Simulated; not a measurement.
**Geometry relaxation of Be (part 2 of 2)**

The same run, continued: Be (defect cell, 17 atoms in the cell); DFT PBEsol, scalar-relativistic, plane waves, PAW, no spin polarisation; cutoff 420 eV, 3×3×2 k-mesh, Fermi–Dirac smearing of 0.1 eV. It belongs to a series of runs on one base structure; here: start relaxed.

Geometry of the input (Å; fractional positions):
```
-2.2900  -3.9664  0.0000
3.4350  -1.9832  0.0000
0.0000  0.0000  7.1769
Be 0.7500  0.5000  0.0000
Be 0.5000  0.3333  0.2500
Be 0.7500  0.5000  0.5000
Be 0.5000  0.3333  0.7500
Be 0.5000  0.0000  0.0000
Be 0.2500  0.8333  0.2500
Be 0.5000  0.0000  0.5000
Be 0.2500  0.8333  0.7500
Be 0.2500  0.5000  0.0000
Be -0.0000  0.3333  0.2500
Be 0.2500  0.5000  0.5000
Be -0.0000  0.3333  0.7500
Be 0.0000  0.0000  0.0000
Be 0.7500  0.8333  0.2500
Be 0.0000  0.0000  0.5000
Be 0.7500  0.8333  0.7500
Be 0.7429  0.1709  0.3904
```

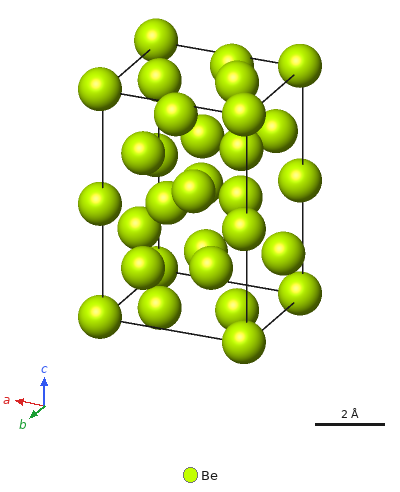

**Figure 1.** The geometry at step 14 of the log (spheres-only view of the cell of the calculation, seen at an oblique angle).

What the program printed, continued:
```
relax step   8: F+E_penalty+E_count = -1531.64504698 eV  Δ(F+E_penalty+E_count) = -1.292e-1 eV  max|allowed force component| = 1.775e-1 eV/Å  Δτ_max = 0.2000 Å  (4 SCF iters, dr2 threshold 1.00e-4 eV, accepted)
preconditioner: auto → Kerker (q_TF=auto, 2.181 Å⁻¹)  [metal: Δε(μ)=0.075 eV  Ē_g=9.405 eV  σ=0.100 eV  W_gap=0.18  n_scr=20 (ndim 8)  ℏωp=19.0 eV  f_vac=0.000  D(μ)=2.23/eV (n_scr^D=12)]
relax step   9: F+E_penalty+E_count = -1531.66054036 eV  Δ(F+E_penalty+E_count) = -1.549e-2 eV  max|allowed force component| = 7.508e-1 eV/Å  Δτ_max = 0.2000 Å  (6 SCF iters, accepted)
preconditioner: auto → Kerker (q_TF=auto, 2.181 Å⁻¹)  [metal: Δε(μ)=0.202 eV  Ē_g=9.401 eV  σ=0.100 eV  W_gap=0.43  n_scr=20 (ndim 8)  ℏωp=19.0 eV  f_vac=0.000  D(μ)=2.25/eV (n_scr^D=12)]
  greatest PAW one-centre occupation: 0.451 electrons in one spin orbital (limit 2), on the Be atom at site 6 (counted from 0), in its partial waves of l = 0
relax step  10: F+E_penalty+E_count = -1531.70330231 eV  Δ(F+E_penalty+E_count) = -4.276e-2 eV  max|allowed force component| = 1.890e-1 eV/Å  Δτ_max = 0.0381 Å  (4 SCF iters, dr2 threshold 6.75e-5 eV, accepted)
preconditioner: auto → Kerker (q_TF=auto, 2.181 Å⁻¹)  [metal: Δε(μ)=0.056 eV  Ē_g=9.437 eV  σ=0.100 eV  W_gap=0.14  n_scr=20 (ndim 8)  ℏωp=19.0 eV  f_vac=0.000  D(μ)=2.81/eV (n_scr^D=16)]
  greatest PAW one-centre occupation: 0.446 electrons in one spin orbital (limit 2), on the Be atom at site 6 (counted from 0), in its partial waves of l = 0
relax step  11: F+E_penalty+E_count = -1531.77489882 eV  Δ(F+E_penalty+E_count) = -7.160e-2 eV  max|allowed force component| = 2.090e-1 eV/Å  Δτ_max = 0.2000 Å  (6 SCF iters, accepted)
preconditioner: auto → Kerker (q_TF=auto, 2.181 Å⁻¹)  [metal: Δε(μ)=0.134 eV  Ē_g=9.462 eV  σ=0.100 eV  W_gap=0.31  n_scr=20 (ndim 8)  ℏωp=19.0 eV  f_vac=0.000  D(μ)=2.33/eV (n_scr^D=12)]
  greatest PAW one-centre occupation: 0.445 electrons in one spin orbital (limit 2), on the Be atom at site 6 (counted from 0), in its partial waves of l = 0
relax step  12: F+E_penalty+E_count = -1531.74875961 eV  Δ(F+E_penalty+E_count) = +2.614e-2 eV  max|allowed force component| = 7.980e-1 eV/Å  Δτ_max = 0.1971 Å  (6 SCF iters, rejected (line search))
preconditioner: auto → Kerker (q_TF=auto, 2.181 Å⁻¹)  [metal: Δε(μ)=0.064 eV  Ē_g=9.441 eV  σ=0.100 eV  W_gap=0.16  n_scr=20 (ndim 8)  ℏωp=19.0 eV  f_vac=0.000  D(μ)=2.93/eV (n_scr^D=16)]
  greatest PAW one-centre occupation: 0.444 electrons in one spin orbital (limit 2), on the Be atom at site 6 (counted from 0), in its partial waves of l = 0
relax step  13: F+E_penalty+E_count = -1531.82356896 eV  Δ(F+E_penalty+E_count) = -4.867e-2 eV  max|allowed force component| = 1.082e-1 eV/Å  Δτ_max = 0.0986 Å  (5 SCF iters, accepted)
preconditioner: auto → Kerker (q_TF=auto, 2.181 Å⁻¹)  [metal: Δε(μ)=0.090 eV  Ē_g=9.450 eV  σ=0.100 eV  W_gap=0.22  n_scr=20 (ndim 8)  ℏωp=19.0 eV  f_vac=0.000  D(μ)=2.69/eV (n_scr^D=16)]
relax step  14: F+E_penalty+E_count = -1531.83276503 eV  Δ(F+E_penalty+E_count) = -9.196e-3 eV  max|allowed force component| = 2.357e-2 eV/Å  Δτ_max = 0.0551 Å  (6 SCF iters, accepted)
NSCF: frozen V_eff on 10 k-points
the band table was solved once a step of the walk had ended and its energy, with any forces and stress, was formed, with the checks that follow a solve (1719 applications of the Hamiltonian). They found nothing against the state; the energy, forces and stress were not computed again (output.eigenvalues in the input reference)
Free energy (F): -1531.832765 eV
Harris-Foulkes:  -1531.832765 eV  (|F-HF|=2.42e-9)
Internal energy: -1531.745354 eV  (E = F + TS)
E sigma→0 (E₀):  -1531.789060 eV
Entropy (-TS):   -0.087411 eV (-5.142 meV/atom)
Fermi energy:    8.298152 eV
--- Per-component energies (eV) ---
[...]
  E_band       = 108.832800
  E_kinetic    = 371.784559
  E_local      = 25.607135  (includes V_loc(G=0)·N_el)
  E_nonlocal   = 80.544493
  E_hartree    = 8.049560
  E_xc         = -339.173750
  E_vxc        = -360.500321  (∫ρ·V_xc dr)
  E_paw        = -974.490163  (= ΣΔE_a)
  E_vpaw       = -24.702262  (= ΣTr[D̂ρ^β])
  E_aug_tail   = -0.000012  (compensation charges beyond the density's cutoff)
  E_ewald      = -704.229209
  E_core_change = 0.162033  (= ΣΔE_core)
  E_smearing   = -0.087411  (= −TS)
  E_closure    = 0.000000  (closes the sum)
  Σ components = -1531.832765   (vs F -1531.832765, Δ=0.00e0)
--- Forces (eV/Å), atoms counted from 1 ---
  atom   1  Be    -0.00367580    -0.01009826     0.00077760
  atom   2  Be    -0.00500999     0.00094974    -0.00491871
  atom   3  Be    -0.00709865     0.00023277    -0.01287683
  atom   4  Be    -0.00804405     0.01819604     0.00003312
  atom   5  Be    -0.00817800    -0.00166062    -0.01153183
  atom   6  Be     0.00000409    -0.00025336    -0.00303227
  atom   7  Be     0.00844643    -0.00992303     0.01285901
  atom   8  Be     0.00727613    -0.01247078    -0.01278470
  atom   9  Be     0.01022668     0.00651856     0.00990383
  atom  10  Be     0.02103319     0.02356559    -0.00812860
  atom  11  Be    -0.01679592    -0.00471809     0.01815602
  atom  12  Be    -0.02032214    -0.00879338    -0.00457561
  atom  13  Be     0.00673856    -0.00107282    -0.00651170
  atom  14  Be    -0.01295479    -0.00206832     0.01751350
  atom  15  Be     0.01557344     0.00557810     0.01125876
  atom  16  Be     0.01050162    -0.00804433    -0.00548824
  atom  17  Be     0.00227156     0.00406202    -0.00063254
  max |Σ_I F_I| component: 2.08e-5 eV/Å
--- Band table (eV; the first three rows and the last of 10) ---
  k-point 0: bands = ["-3.1384", "-1.0939", "-0.9765", "1.8322", "2.2439", "3.1663", "3.5372", "3.6750", "3.7355", "3.8578", "4.3688", "4.4952", "4.6497", "5.1533", "5.8693", "7.4011", "8.4485", "8.9839", "9.1463", "9.3643", "10.0569", "10.8549", "10.9901", "11.4632", "11.5195", "11.9264", "12.3895", "13.2393", "13.2528", "13.8686", "14.2174", "14.4025", "14.4166", "15.3116"]
  k-point 1: bands = ["-2.7337", "-2.4766", "1.3113", "1.5758", "2.1324", "2.6513", "2.7120", "2.8429", "3.5514", "3.7105", "4.2252", "4.5580", "5.4805", "5.7913", "6.8570", "7.2672", "7.5599", "8.8700", "9.3113", "9.9424", "10.1079", "10.8368", "10.8847", "11.3224", "11.5803", "12.2015", "12.4037", "12.6783", "12.8604", "13.4375", "14.4995", "14.7174", "14.8027", "15.2925"]
  k-point 2: bands = ["-2.3823", "-0.3348", "-0.2448", "-0.0593", "1.8760", "2.0545", "2.6580", "2.8265", "4.0417", "4.1707", "4.5117", "4.5780", "4.9016", "5.3561", "5.5819", "6.8316", "7.2056", "8.2422", "8.7495", "9.1980", "9.6072", "9.7717", "11.4458", "11.6886", "12.4622", "13.1463", "13.6945", "13.9631", "14.2961", "14.6556", "15.2787", "15.5891", "16.5079", "16.7872"]
  k-point 9: bands = ["-1.4371", "-1.1281", "0.2891", "0.6067", "0.8101", "1.1583", "2.5232", "2.7954", "2.8915", "3.0743", "4.1375", "4.5962", "5.3178", "5.5557", "5.9727", "6.3762", "8.1523", "9.2325", "9.8726", "10.5409", "11.4054", "11.9850", "12.1952", "12.3259", "12.9564", "13.1501", "13.5259", "13.8061", "14.0308", "14.8198", "14.9640", "15.0856", "15.6681", "15.8162"]
--- Relaxed structure (14 steps of the walk, 13 accepted, 0 SCFs on fresh bases) ---
  F+E_penalty+E_count = -1531.83276503 eV   max|allowed force component| = 2.357e-2 eV/Å
  atoms:
    - { symbol: Be, position: [0.7908749911498377, 0.5229979404337005, -0.032033632798739844] }
    - { symbol: Be, position: [0.5313334937001508, 0.36551529255944715, 0.21186170372449886] }
    - { symbol: Be, position: [0.6941370838910282, 0.6338395458873436, 0.4636340133653403] }
    - { symbol: Be, position: [0.5372600977290459, 0.41075675407513457, 0.7248452306179076] }
    - { symbol: Be, position: [0.48596462633197984, 0.0172750587120927, -0.042928560156324735] }
    - { symbol: Be, position: [0.30784666181035225, 0.8460646461449399, 0.266139020387134] }
    - { symbol: Be, position: [0.396350198954699, -0.06843453303787042, 0.6107737902052115] }
    - { symbol: Be, position: [0.14376390949772597, 0.7246873265891356, 0.7800979972037345] }
    - { symbol: Be, position: [0.26265464050616816, 0.49774817647699976, 0.010539438164019635] }
    - { symbol: Be, position: [0.003197729020667034, 0.33979040777610814, 0.25450018127176655] }
    - { symbol: Be, position: [0.25557244907871424, 0.4525045983758472, 0.4971431172794103] }
    - { symbol: Be, position: [0.0970442029244244, 0.23068977408251415, 0.7584324834856135] }
    - { symbol: Be, position: [0.018423675501737208, 0.003022668170439202, 0.005491420312026862] }
    - { symbol: Be, position: [0.7748050055539182, 0.8603625600120042, 0.21684315569378562] }
    - { symbol: Be, position: [0.03500071170611253, -0.039470642191577865, 0.490932635184281] }
    - { symbol: Be, position: [0.7579937801749634, 0.9006834977571061, 0.7311594449859389] }
    - { symbol: Be, position: [0.6507257424684737, 0.13949652817663608, 0.4429596610743955] }
```

Trajectory as extended XYZ (Å, eV, eV/Å), 6 of the 14 frames kept, from step=1 to step=14:
```
17
Lattice="-2.2900 -3.9664 0.0000 3.4350 -1.9832 0.0000 0.0000 0.0000 7.1769" Properties=species:S:1:pos:R:3:forces:R:3 step=1 energy=-1527.49919
Be    0.0000   -3.9664    0.0000   -0.0150   0.0095  -0.2929
Be    0.0000   -2.6443    1.7942    2.5313   1.4769  -2.2798
Be    0.0000   -3.9664    3.5884    4.3085  -2.6280   3.3139
Be    0.0000   -2.6443    5.3826    0.0430   0.0391   0.2828
Be   -1.1450   -1.9832    0.0000    0.0306   0.0159  -0.2985
Be    2.2900   -2.6443    1.7942   -0.1035   0.0463   0.0552
Be   -1.1450   -1.9832    3.5884   -0.1032   5.3800   3.2946
Be    2.2900   -2.6443    5.3826    0.0233  -0.0218  -0.1772
Be    1.1450   -1.9832    0.0000   -0.0693   0.0291   0.1644
Be    1.1450   -0.6611    1.7942   -0.0417  -2.3125  -1.7588
Be    1.1450   -1.9832    3.5884    0.0096  -0.0603  -0.0764
Be    1.1450   -0.6611    5.3826   -0.0148  -0.0743   0.2770
Be    0.0000    0.0000    0.0000   -0.0060  -0.0388  -0.2757
Be    1.1450   -4.6275    1.7942   -1.7700   0.9868  -1.8123
Be    0.0000    0.0000    3.5884   -3.7849  -2.1941   2.6248
Be    1.1450   -4.6275    5.3826   -0.0645   0.0370   0.2441
Be   -1.1144   -3.2857    2.8018   -0.9732  -0.6909  -3.2854
17
Lattice="-2.2900 -3.9664 0.0000 3.4350 -1.9832 0.0000 0.0000 0.0000 7.1769" Properties=species:S:1:pos:R:3:forces:R:3 step=4 energy=-1531.10958
Be    0.0174   -3.9791   -0.1600   -0.1603   0.0417   0.4493
Be    0.0874   -2.6985    1.4957    0.1745   0.1766   0.3358
Be    0.2867   -4.1808    3.6056    0.0859  -0.1525  -0.1781
Be    0.0309   -2.6438    5.2731    0.2185  -0.1503   0.0776
Be   -1.1286   -1.9443   -0.0045   -0.0971  -0.0055  -0.1364
Be    2.3852   -2.7382    2.0007    0.0463  -0.0466  -0.3212
Be   -1.2676   -1.6842    3.9491   -0.0578   0.5322   0.0131
Be    2.2554   -2.5843    5.5788    0.0350  -0.0328   0.0434
Be    1.1430   -1.9600   -0.0599    0.0001  -0.0398  -0.2343
Be    1.2291   -0.6786    1.5739   -0.0843  -0.2862   0.2188
Be    0.9048   -1.9134    3.3873   -0.0419   0.0342   0.2916
Be    1.1444   -0.7115    5.3116    0.1498  -0.0036   0.1530
Be   -0.0078   -0.0394    0.0180   -0.0297   0.0172  -0.1859
Be    1.1014   -4.6145    1.5910   -0.0351   0.0087  -0.0899
Be   -0.2029   -0.0738    3.8941   -0.3317  -0.2833  -0.0969
Be    1.1822   -4.6518    5.4833    0.1569  -0.1563  -0.3107
Be   -1.1154   -3.2091    2.9251   -0.0291   0.3462  -0.0293
17
Lattice="-2.2900 -3.9664 0.0000 3.4350 -1.9832 0.0000 0.0000 0.0000 7.1769" Properties=species:S:1:pos:R:3:forces:R:3 step=6 energy=-1531.42962
Be    0.0144   -4.0160   -0.1336    0.0326  -0.0266  -0.0169
Be    0.1228   -2.7218    1.5446   -0.1116  -0.1608  -0.0890
Be    0.2945   -4.2078    3.4491   -0.0261   0.1071  -0.2045
Be    0.0971   -2.7061    5.2168   -0.0284  -0.0293  -0.0385
Be   -1.1089   -1.9975   -0.0546    0.0218   0.0359   0.0773
Be    2.3266   -2.8222    1.9929   -0.0167  -0.0166  -0.0617
Be   -1.4040   -1.4961    4.0448   -0.1267   0.0323   0.1501
Be    2.3252   -2.5373    5.6382   -0.0866   0.0277  -0.0328
Be    1.1448   -1.9720   -0.0407    0.0467  -0.0630   0.0781
Be    1.1852   -0.6552    1.6885    0.0115   0.0304   0.0407
Be    0.8523   -1.8966    3.4062   -0.0476  -0.1649   0.0331
Be    1.1523   -0.7148    5.3260   -0.0851   0.0352   0.0560
Be    0.0346   -0.0752    0.0021   -0.0385  -0.0418   0.0108
Be    1.1104   -4.6996    1.5232    0.0062  -0.1999   0.0767
Be   -0.2018   -0.1000    3.8278    0.2678  -0.0582  -0.4571
Be    1.2178   -4.6899    5.4072    0.0426   0.0358   0.0925
Be   -1.1177   -2.9972    3.0243    0.1383   0.4569   0.2854
17
Lattice="-2.2900 -3.9664 0.0000 3.4350 -1.9832 0.0000 0.0000 0.0000 7.1769" Properties=species:S:1:pos:R:3:forces:R:3 step=9 energy=-1531.66054
Be    0.0085   -4.1263   -0.1938   -0.0191  -0.1119   0.0437
Be    0.0566   -2.8333    1.5479    0.0074   0.0071  -0.0132
Be    0.4376   -4.1171    3.3500    0.1295   0.2222   0.0769
Be    0.1172   -2.8314    5.1840    0.1322   0.1223   0.0370
Be   -1.0945   -1.9878   -0.1363   -0.1091   0.0044  -0.0892
Be    2.2294   -2.9181    1.9387   -0.0799  -0.0093  -0.0616
Be   -1.2634   -1.4244    4.2357    0.2061   0.7508   0.3725
Be    2.2070   -2.2037    5.6514    0.0684  -0.1599  -0.1884
Be    1.0872   -2.0056    0.0527    0.1487  -0.0547  -0.0187
Be    1.1743   -0.6920    1.8133    0.0115   0.0831  -0.2296
Be    0.9626   -1.9384    3.4760   -0.1775  -0.0943   0.1497
Be    0.8689   -0.6837    5.3426   -0.1740  -0.2423   0.0140
Be    0.0216   -0.0801    0.0229   -0.1039   0.0340   0.0082
Be    1.1704   -4.8019    1.5869   -0.0474  -0.0159  -0.0740
Be   -0.1795   -0.1003    3.4876    0.0374  -0.0694   0.3119
Be    1.2687   -4.7065    5.2833   -0.0465  -0.1015   0.1351
Be   -1.0272   -2.8547    3.2203    0.0165  -0.3648  -0.4742
17
Lattice="-2.2900 -3.9664 0.0000 3.4350 -1.9832 0.0000 0.0000 0.0000 7.1769" Properties=species:S:1:pos:R:3:forces:R:3 step=11 energy=-1531.77490
Be   -0.0137   -4.1758   -0.2234   -0.0179   0.0522   0.0455
Be    0.0424   -2.8366    1.5293    0.0399   0.0043  -0.0014
Be    0.5599   -4.0256    3.3137    0.0679  -0.0408   0.0946
Be    0.1461   -2.8763    5.1968    0.0109  -0.1253   0.0235
Be   -1.0953   -1.9851   -0.2111    0.0455   0.0176  -0.0524
Be    2.1962   -2.9183    1.9491    0.0350   0.0127  -0.0919
Be   -1.1520   -1.4070    4.3039    0.0099  -0.0912   0.1615
Be    2.1691   -2.1241    5.6487    0.0387   0.1704  -0.1272
Be    1.0883   -2.0310    0.0684    0.0375   0.0537   0.0178
Be    1.1760   -0.6842    1.8053   -0.0123  -0.0723   0.0670
Be    0.9702   -1.9381    3.5215   -0.0931   0.2090   0.0587
Be    0.6884   -0.7704    5.4018    0.0104  -0.1194  -0.0772
Be   -0.0220   -0.0805    0.0425    0.0028  -0.0470  -0.0397
Be    1.1813   -4.7946    1.5720   -0.0473   0.0207  -0.0426
Be   -0.1843   -0.0641    3.4860   -0.0356   0.1204   0.1424
Be    1.2997   -4.7294    5.2554    0.0082  -0.1431  -0.0345
Be   -1.0046   -2.8643    3.2032   -0.1005  -0.0221  -0.1442
17
Lattice="-2.2900 -3.9664 0.0000 3.4350 -1.9832 0.0000 0.0000 0.0000 7.1769" Properties=species:S:1:pos:R:3:forces:R:3 step=14 energy=-1531.83277
Be   -0.0146   -4.1741   -0.2299   -0.0037  -0.0101   0.0008
Be    0.0388   -2.8324    1.5205   -0.0050   0.0009  -0.0049
Be    0.5877   -4.0103    3.3274   -0.0071   0.0002  -0.0129
Be    0.1806   -2.9456    5.2021   -0.0080   0.0182   0.0000
Be   -1.0535   -1.9618   -0.3081   -0.0082  -0.0017  -0.0115
Be    2.2013   -2.8990    1.9100    0.0000  -0.0003  -0.0030
Be   -1.1427   -1.4364    4.3834    0.0084  -0.0099   0.0129
Be    2.1601   -2.0074    5.5987    0.0073  -0.0125  -0.0128
Be    1.1083   -2.0289    0.0756    0.0102   0.0065   0.0099
Be    1.1599   -0.6866    1.8265    0.0210   0.0236  -0.0081
Be    0.9691   -1.9111    3.5679   -0.0168  -0.0047   0.0182
Be    0.5702   -0.8424    5.4432   -0.0203  -0.0088  -0.0046
Be   -0.0318   -0.0791    0.0394    0.0067  -0.0011  -0.0065
Be    1.1810   -4.7795    1.5563   -0.0130  -0.0021   0.0175
Be   -0.2157   -0.0605    3.5234    0.0156   0.0056   0.0113
Be    1.3580   -4.7927    5.2474    0.0105  -0.0080  -0.0055
Be   -1.0110   -2.8577    3.1791    0.0023   0.0041  -0.0006
```

Summary:

- outcome: converged
- electrons treated: 34
- free energy: −1531.8328 eV
- Fermi energy: 8.298 eV
- final volume: 130.38 Å³
- largest force (length of the vector) at the end: 0.033 eV/Å
- hardware: 1 thread of Intel Xeon (Granite Rapids), 16 GiB of memory available, shared host
- wall time: 22 s
- peak memory: 0.4 GiB

Remarks:

The input asks for low accuracy. The k-point mesh may be coarse for a cell of this size, so the results may not be converged.
